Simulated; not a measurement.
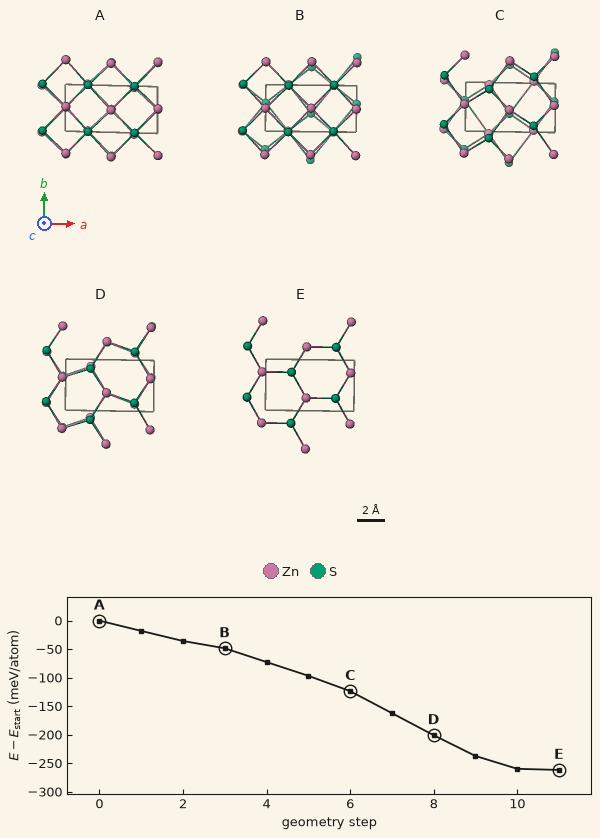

Frames of a relaxation of a free-standing layer of ZnS (a generated structure, set up in P1) (coarse preliminary run), marked on the history of the run. Style: ball-and-stick. Shown: the cell of the calculation, outlined in the plane, without the vacuum, along the c axis.

All numbers below come from DFT PBE, scalar-relativistic, plane waves, PAW. Set-up: plane-wave cutoff 420 eV; k-point mesh 2 × 4 × 1; occupations gaussian; smearing width 0.1 eV; no spin polarisation; cell and atoms relaxed; force threshold 0.025 eV/Å; at most 60 steps.

Describe the path.

The run was cut off at its time limit before the relaxation converged, so the last structure is only a point on the way. The atom that moves furthest relative to the cell and the layer's centre is a Zn atom (1.13 Å within the plane). By element the largest moves are Zn 1.13 Å, S 1.04 Å. In the plane the drawn cell goes a 7.081 → 6.800 Å (−4.0 %), b 3.594 → 3.923 Å (+9.1 %). Some distances before and after: S–Zn 2.441 → 4.556 Å, S–Zn 2.476 → 4.558 Å, S–Zn 2.610 → 4.562 Å, S–Zn 2.639 → 4.559 Å. Near contacts open, among them: S–Zn (2.44 → 4.56 Å), S–Zn (2.48 → 4.56 Å), S–Zn (2.61 → 4.56 Å), S–Zn (2.64 → 4.56 Å). Bond angles that change, for instance: Zn–S–Zn 162.9° → 114.7°, S–Zn–S 161.5° → 114.9°, Zn–S–Zn 160.8° → 115.0°. After 11 geometry steps the energy has fallen by 262 meV per atom. The largest force component goes from 0.69 to 0.066 eV/Å. From step 0 to 3: S atoms move most (0.39 Å), energy −48.4 meV per atom. From step 3 to 6: S atoms move most (0.48 Å), energy −75.1 meV per atom. From step 6 to 8: Zn atoms move most (0.42 Å), energy −77.3 meV per atom. From step 8 to 11: a Zn atom moves most (0.46 Å), energy −60.9 meV per atom.

The PBE cell relaxation behind this (8 atoms in its input) was stopped at its time limit after 4.3 min of wall time on one thread of Arm Neoverse V1, with a peak memory of 0.69 GiB. Command: `dft run input.yaml --threads 1 --pin off --max-ram 2560MiB --backend cpu --events-out ev --progress --plain --runs-dir out`. The host was shared, and the program was a development build.
